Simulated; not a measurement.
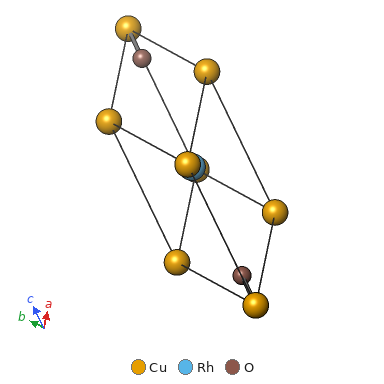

System: CuRhO₂, space group R-3m (No. 166) (cell built by us, not taken from a database). The picture shows the cell.

Input of the run:
```
crystal:
  lattice:
    - [1.5356577913, 0.8866124392, 5.63825762]
    - [-1.5356577913, 0.8866124392, 5.63825762]
    - [0.0, -1.7732248784, 5.63825762]
  atoms:
    - { symbol: Cu, position: [0.0, 0.0, 0.0] }
    - { symbol: Rh, position: [0.5, 0.5, 0.5] }
    - { symbol: O, position: [0.1076526164, 0.1076526164, 0.1076526164] }
    - { symbol: O, position: [0.8923473836, 0.8923473836, 0.8923473836] }
kpoints:
  mp_grid: { grid: [8, 8, 8] }
hamiltonian:
  xc: pbesol
scf:
  occupations: { method: fixed }
phonons:
  method: dfpt
  dielectric: true
  qpoints: [[0, 0, 0]]
  rigid_motions: translations
```

Launched with:
```bash
dft run input.yaml --threads 2 --pin off --max-ram 2211MiB --backend cpu --events-out ev --progress --plain --runs-dir out
```

Calculation: Born effective charges by linear response at the zone centre, in units of the proton charge, Cartesian axes of the given cell; DFT, PBEsol, plane waves, PAW. Level: PBEsol, no spin polarisation.

- periodic directions: 3
- potentials: PAW
- wave cutoff: 420 eV
- k mesh: 8×8×8

What does the calculation give for the mean Born effective charge of each atom? The cases: Cu; Rh; O 1; O 2.

The largest in size is that of Rh, 2.68 e, and the charges add up to 0.00 e. Rh is the most anisotropic: its diagonal components run from 1.20 to 3.42 e. The Born charge xx, in e, is 0.271 for Cu, 3.421 for Rh, −1.846 for O 1 and −1.846 for O 2. The Born charge zz, in e, is 1.420 for Cu, 1.203 for Rh, −1.312 for O 1 and −1.312 for O 2.

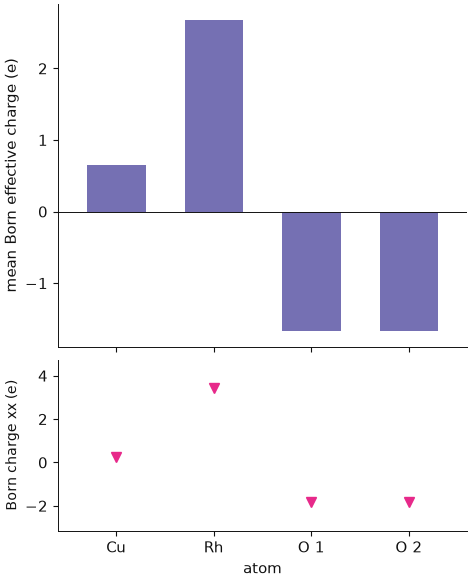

Note: field response not settled on the k mesh.

Run time: the PBEsol phonon run behind this needed 3.8 min on 2 threads of Arm Neoverse V2, with a peak memory of 1.1 GiB. The host was shared with other jobs. The program was a development build.
